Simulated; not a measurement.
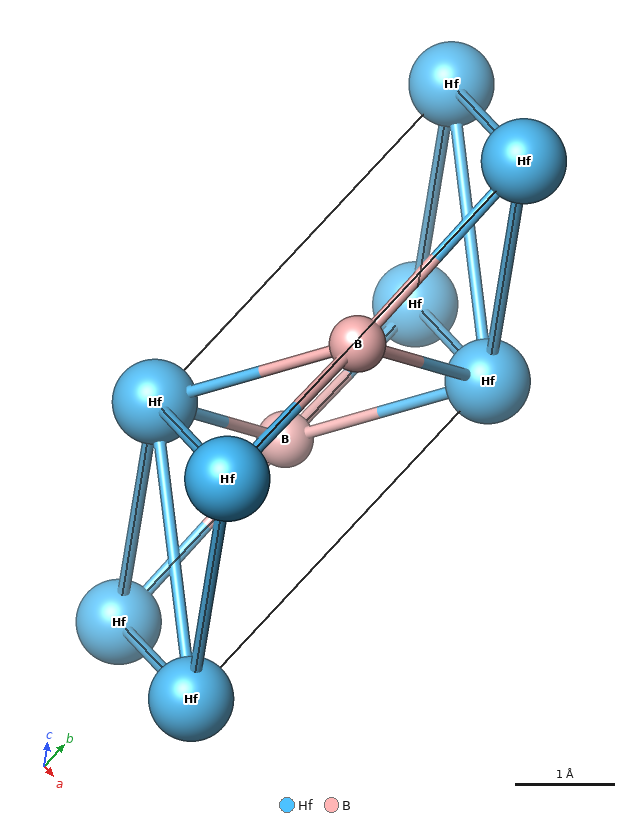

Shown here is a ball-and-stick view of the crystal, taken slightly off an axis. The box is the simulation cell; atoms on or close to its faces, edges and corners are drawn wherever they repeat.

Input used:
```yaml
crystal:
  lattice:
    - [3.1451685375, 0.0, 0.0]
    - [-1.5725842687, 4.4247551565, 0.0]
    - [1.5725842687, 1.6767173741, 2.1465513491]
  atoms:
    - { symbol: Hf, position: [0.0, 0.0, 0.0] }
    - { symbol: B, position: [0.8333333333, 0.5, 0.8333333333] }
    - { symbol: B, position: [0.1666666667, 0.5, 0.1666666667] }
basis:
  ecutwfc: 420
kpoints:
  mp_grid: { grid: [12, 8, 16] }
hamiltonian:
  xc: pbe
scf:
  occupations: { method: gaussian, width: 0.1 }
output:
  forces: true
  stress: true
  eigenvalues: true
  write_density: true
  write_potential: true
  elf: true
  volumetric_format: npy
```
Run as:
```sh
dft run input.yaml --threads 4 --pin off --max-ram 10240MiB --backend cpu --events-out ev --progress --plain --runs-dir out
```

Method used: unnamed code, DFT PBE, scalar-relativistic, plane waves, PAW. It ran with plane waves to 420 eV, k-grid 12×8×16, Gaussian smearing of 0.1 eV, no spin polarisation.

### Does it come out as a metal, or with a gap?

No gap: in this calculation bands cross the Fermi level.

### How far is the cell from zero pressure?

The computed pressure is 0.0 GPa, close to zero.

It derives from a structure type filled with these elements by a generator (whether the compound takes this form wasn't checked). Earlier steps of the study may have refined or changed the cell and positions. A calculation with the program used it as input.

The PBE single point behind this (3 atoms in its input) took 7.6 s on 4 threads of AMD EPYC 7R13 (Zen 3), with a peak memory of 0.7 GiB. The host was shared with other jobs. The program was a development build.
